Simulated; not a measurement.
VH2

```cif
data_structure
_symmetry_space_group_name_H-M 'P 1'
_symmetry_Int_Tables_number 1
_cell_length_a 3.5569
_cell_length_b 3.5569
_cell_length_c 7.8324
_cell_angle_alpha 90.000
_cell_angle_beta 90.000
_cell_angle_gamma 90.000
_cell_volume 99.09
loop_
_atom_site_label
_atom_site_type_symbol
_atom_site_fract_x
_atom_site_fract_y
_atom_site_fract_z
_atom_site_occupancy
V1 V 0.00000 0.00000 0.00000 1
V2 V 0.50000 0.50000 0.50000 1
V3 V 0.00000 0.50000 0.25000 1
V4 V 0.50000 0.00000 0.75000 1
H1 H 0.00000 0.00000 0.22532 1
H2 H 0.50000 0.50000 0.72532 1
H3 H 0.00000 0.50000 0.47532 1
H4 H 0.50000 0.00000 0.97532 1
H5 H 0.00000 0.50000 0.02468 1
H6 H 0.50000 0.00000 0.52468 1
H7 H 0.00000 0.00000 0.77468 1
H8 H 0.50000 0.50000 0.27468 1
```

Space group I4₁/amd; started from the anatase_141 prototype, which need not be the ambient phase; computed without spin polarisation.

Level of theory: DFT PBE, scalar-relativistic, plane waves, PAW.

Core electrons are frozen (PAW), and the valence fields are smoothed inside the atomic spheres.

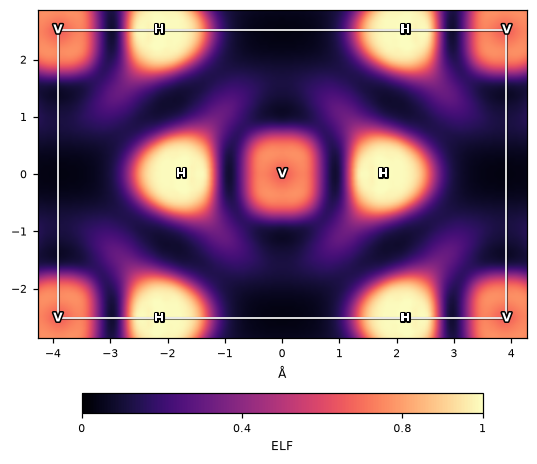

Figure 1. Electron localisation function on the (110) plane of the conventional cell.

Read the bonding off the picture.

Answer. The plane passes through V and H nuclei.
V–H (1.76 Å): the ELF climbs to about 1 towards the hydrogen.
The features right at V lie inside the PAW spheres, where the map follows smoothed inner orbitals and isn't to be read closely.

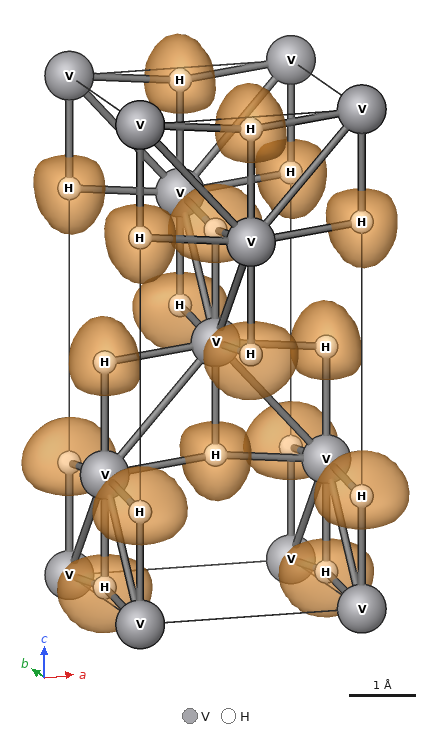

Figure 2. Isosurface of the ELF at 0.8 (orange), seen slightly off an axis. Core shells and regions of very low density are left out. Sticks mark near contacts.

What do the ELF domains correspond to?

Answer. The ELF exceeds this value in eight regions around hydrogen nuclei, counted in one cell of 12 atoms. Regions shared between cells count once. Profiles from the grid: V–V (2.65 Å): the ELF is about 0.35 at the midpoint.

Does the calculation make it a metal, or give it a gap?

Answer. It has no gap at the Fermi level at this level of theory.

The PBE cell relaxation behind this (6 atoms in its input) needed 57 s on one thread of Arm Neoverse V1, with a peak memory of 0.5 GiB. Command: `dft run input.yaml --threads 1 --pin off --max-ram 2560MiB --backend cpu --events-out ev --progress --plain --runs-dir out`. The host was shared with other jobs. The program was a development build.
